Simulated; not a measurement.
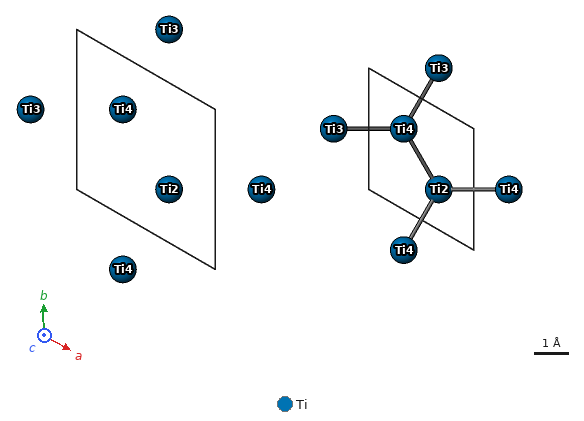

Two geometries of a crystal of Ti (built on the lonsdaleite_194 type) (coarse preliminary run), drawn at one scale. One is the start of a relaxation, the other its converged end. The picture is a ball-and-stick view of the cell of the calculation, seen along the c axis.

Method: DFT r2SCAN, scalar-relativistic, plane waves, PAW. Settings: plane-wave cutoff 500 eV; k-point mesh 6 × 6 × 4; occupations gaussian; smearing width 0.1 eV; no spin polarisation; cell and atoms relaxed; force threshold 0.04 eV/Å; at most 70 steps.

### Which geometry has the lower energy?

The left one is the relaxed one. Case: lonsdaleite type (P6_3/mmc, No. 194). After 10 accepted moves (14 points after the start) the energy has fallen by 1129 meV per atom. The largest force component goes from 0.16 to 0.014 eV/Å. Pressure: 9.73 GPa at the start and 0.08 GPa at the end. The line search rejected the trial steps at points 7, 9 of the run, counted from 0. The SCF was repeated twice at an unchanged geometry on a basis and grid sized afresh for the cell, which shifted the energy by 25.3 meV per atom at most. The largest moves relative to the cell, 0.30 Å, are those of Ti atoms. The drawn cell changes as follows: a = b 3.646 → 4.807 Å (+31.8 %), c 6.016 → 4.749 Å (−21.1 %); the volume changes by +37.2 %. Some distances before and after: Ti–Ti 3.760 → 2.376 Å, Ti–Ti 2.235 → 2.775 Å, Ti–Ti 2.256 → 2.373 Å. New near contacts form: Ti–Ti (3.76 → 2.38 Å). The space group (tolerance 0.01 Å) goes from P6_3/mmc (No. 194) to P6/mmm (No. 191). The run took roughly 2.1 core-minutes on a shared host.
